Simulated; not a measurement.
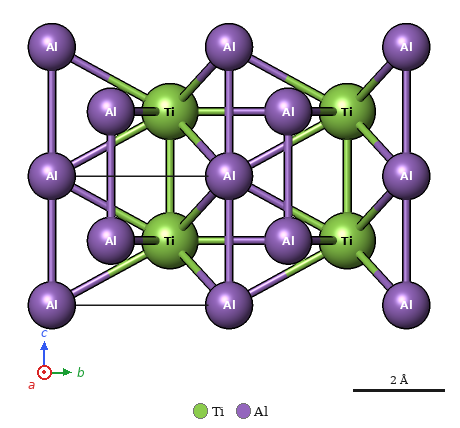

Crystalline TiAl2 (a generated structure, set up in P-6m2), before the relaxation. The picture is a ball-and-stick view of the cell of the calculation, repeated 1 × 2 × 2 with one cell outlined, seen along the a axis.

All numbers below come from DFT PBE, scalar-relativistic, plane waves, PAW.

Input file:
```yaml
crystal:
  lattice:
    - [4.518614319, 0.0, 0.0]
    - [-2.2593071595, 3.9132347902, 0.0]
    - [0.0, 0.0, 2.8499772441]
  atoms:
    - { symbol: Ti, position: [0.3333333333, 0.6666666667, 0.5], spin: 0.61 }
    - { symbol: Al, position: [0.6666666667, 0.3333333333, 0.5] }
    - { symbol: Al, position: [0.0, 0.0, 0.0] }
basis:
  ecutwfc: 420
kpoints:
  mp_grid: { grid: [12, 12, 16] }
hamiltonian:
  xc: pbe
scf:
  occupations: { method: gaussian, width: 0.1 }
output:
  forces: true
  stress: true
  eigenvalues: true
  populations: true
magnetization:
  spin_polarized: true
relax:
  adjacent_minimum: "off"
  f_tol: 0.01
  max_steps: 80
  cell: { stress_tol: 0.05 }
```

Launched with:
```bash
dft run input.yaml --threads 1 --pin off --max-ram 2560MiB --backend cpu --events-out ev --progress --plain --runs-dir out
```

Q: Where does the relaxation end?

A: No atom moves by more than 0.005 Å relative to the cell. The volume changes by +0.1 %, with a = b 4.519 → 4.543 Å (+0.5 %), c 2.850 → 2.824 Å (−0.9 %). Near-neighbour distances that change, for instance: Ti1–Ti1 2.850 → 2.824 Å, Al2–Al2 2.850 → 2.824 Å, Ti1–Al2 2.609 → 2.623 Å, Ti1–Al3 2.973 → 2.978 Å. The space group stays P-6m2 (No. 187). Over 2 accepted moves (3 points after the start) the energy falls by 0.8 meV per atom. All forces vanish by symmetry, so only the cell relaxes. Pressure: 0.20 GPa at the start and 0.00 GPa at the end. The SCF was repeated once at an unchanged geometry on a basis and grid sized afresh for the cell, which shifted the energy by less than 0.05 meV per atom at most.

Final geometry:

```
Ti Al
1.0
     4.54252    0.00000    0.00000
    -2.27126    3.93394    0.00000
     0.00000    0.00000    2.82350
Ti Al
1 2
Direct
  0.33333 0.66667 0.50000
  0.66667 0.33333 0.50000
  0.00000 0.00000 0.00000
```

After the run, drawn alike:

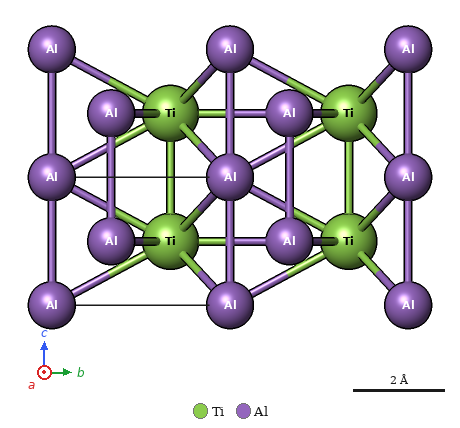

Time and hardware: the PBE cell relaxation behind this (3 atoms in its input) needed 2.4 min of wall time on one thread of Arm Neoverse V1, with a peak memory of 0.57 GiB. The host was shared with other jobs. The program was a development build.
